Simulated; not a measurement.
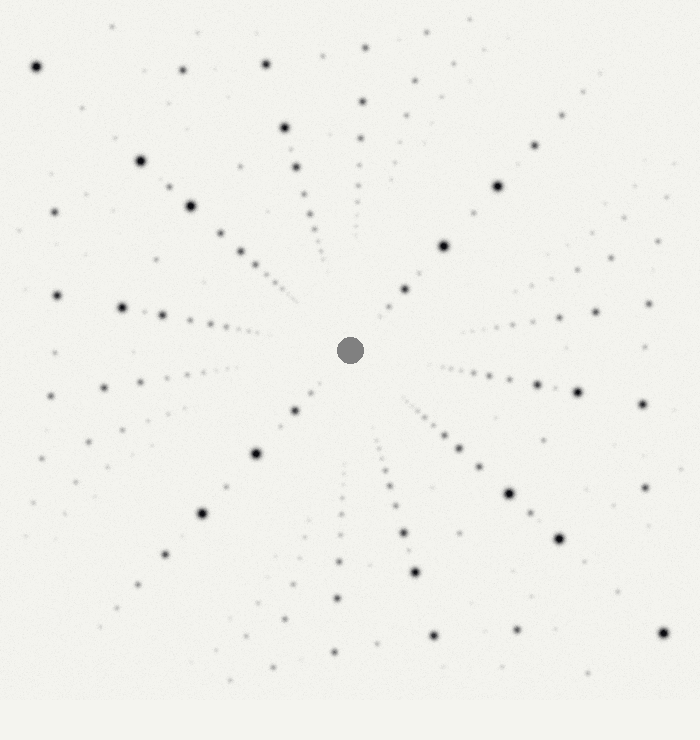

Simulated back-reflection Laue pattern (white X-rays, 0.45 to 2.2 Å, flat plate covering ±45° about the beam, kinematic intensities, seen from the source).

Which symmetry elements lie along the beam?

2mm: a twofold axis with two mirror lines.

The crystal is Rh, space group P6/mmm (No. 191), a = 4.366 Å, c = 2.680 Å (hexagonal axes). Structure: the end point of a relaxation with the program, DFT, RPBE, plane waves (420 eV) with PAW, scalar-relativistic; the starting structure was generated, so it need not be a known form of this composition.

The direction [210] points towards the source.

Run time: the RPBE relaxation behind this (3 atoms in its input) took 6.7 s of wall time on 2 threads (processor not recorded). The program was a development build.
